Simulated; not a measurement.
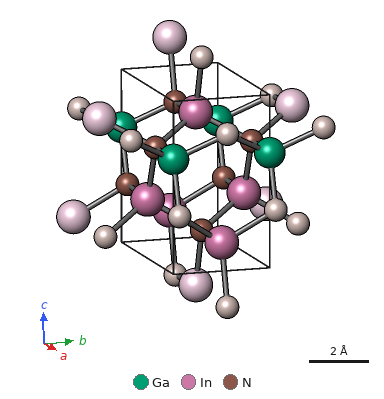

Drawn in the ball-and-stick manner and seen slightly off an axis. The edges of the conventional unit cell are marked. Neighbours across the faces are drawn wherever a bond reaches them, in fainter colours.

In$_{3}$GaN$_{4}$, space group Pm (No. 6), a = 5.59 Å, b = 3.45 Å, c = 6.00 Å, α = 90.00°, β = 90.09°, γ = 90.00°.

Theory: difference of finished runs, DFT, PBE with spin-orbit coupling, plane waves, PAW. Numerical settings: a kinetic-energy cutoff of 420 eV.

> What is the band gap, if any?

A semiconductor at this level, with a gap of 0.05 eV.

It goes back to a structure type filled with these elements by a generator (whether the compound takes this form wasn't checked). Earlier steps of the study, as a rule a relaxation of our own, may have changed the cell and positions, so they can lie some per cent off the listed ones. The program was used for an electronic-structure calculation on it.
